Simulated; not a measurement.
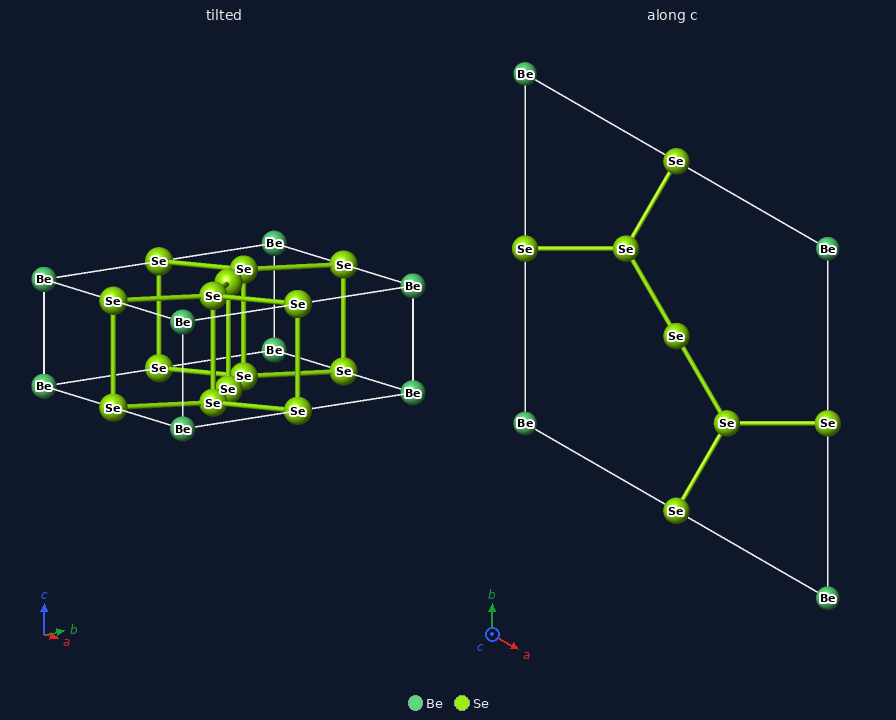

An orthographic ball-and-stick view of the structure, slightly off an axis and along the c axis. Thin lines show the conventional unit cell, with boundary atoms drawn in all their periodic places. Cell: a = 9.26 Å, b = 9.26 Å, c = 2.68 Å, α = 90.00°, β = 90.00°, γ = 120.00°.

The structure was taken from a random cell made by a generator, so it need not be a real form of the compound. Earlier steps of the study, as a rule a relaxation of our own, may have changed the cell and positions, so they can lie some per cent off the listed ones. It was the input of a calculation with the program.

Q: What is this?

A: It has the composition BeSe5. It is primitive hexagonal, space group P6/mmm (No. 191). Cell content 1 Be, 5 Se; Z = 1. Se takes two kinds of site: 2c with five Se in a trigonal bipyramidal arrangement at about 2.7 Å; 3f with four Se in a square planar arrangement at about 2.7 Å. The bonds build a three-dimensional framework; Be atoms get no bond from the drawing's distance rule.

Calculation details: DFT PBE, scalar-relativistic, plane waves, PAW; 420 eV cutoff, 6×6×14 k-mesh, Gaussian smearing of 0.1 eV, no spin polarisation.

Q: How large a gap does the method give, if there is one?

A: No gap: in this calculation bands cross the Fermi level.

Q: What are the atomic charges by Bader's partition?

A: Be +0.16 e; Se -0.06 to +0.02 e.

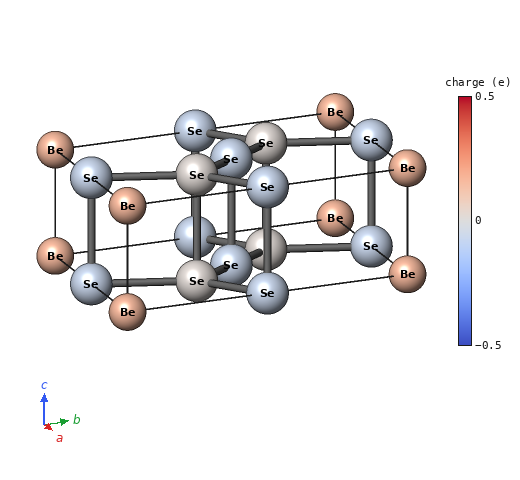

The atoms coloured by those charges. The run's cell of 6 atoms is drawn.

Q: Is the structure relaxed at this level of theory?

A: Yes. All forces vanish to within 0.01 eV/Å. The pressure is 0.0 GPa, close to zero.

The PBE single point behind this (6 atoms in its input) took 2.1 min of wall time on one thread of Intel Xeon at 2.8 GHz (Skylake/Cascade Lake), with a peak memory of 1.1 GiB. Launch command: `dft run input.yaml --threads 1 --pin off --max-ram 2560MiB --backend cpu --events-out ev --progress --plain --runs-dir out`. The host was shared, and the program was a development build.
